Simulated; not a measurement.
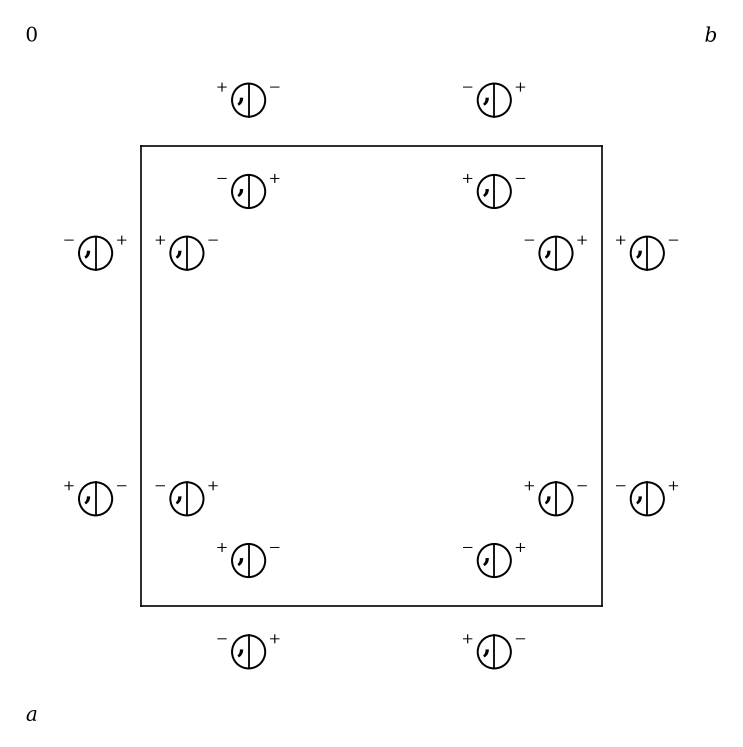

General positions of a space group, projected down c, computed from the operations of a computed or model structure of composition Ti2C, which need not be its known form.

A circle is a general position, a comma marks the mirror image, + and − with a fraction give the height (along the projection axis: ½+ is ½ plus the coordinate, − is its negative), and a split circle stands for two positions above each other.

Give the Hermann–Mauguin symbol and number.

P4/mmm (No. 123); primitive tetragonal, point group 4/mmm, 16 general positions a cell.

Write the general positions (in any order).

x, y, z; −x, −y, −z; −y, x, z; y, −x, −z; −x, −y, z; x, y, −z; y, −x, z; −y, x, −z; x, −y, −z; −x, y, z; −y, −x, −z; y, x, z; −x, y, −z; x, −y, z; y, x, −z; −y, −x, z

The PBE cell relaxation behind this (3 atoms in its input) needed 49 s on one thread of Arm Neoverse V2, with a peak memory of 0.48 GiB. The host was shared, so the time is rough. The program was a development build.
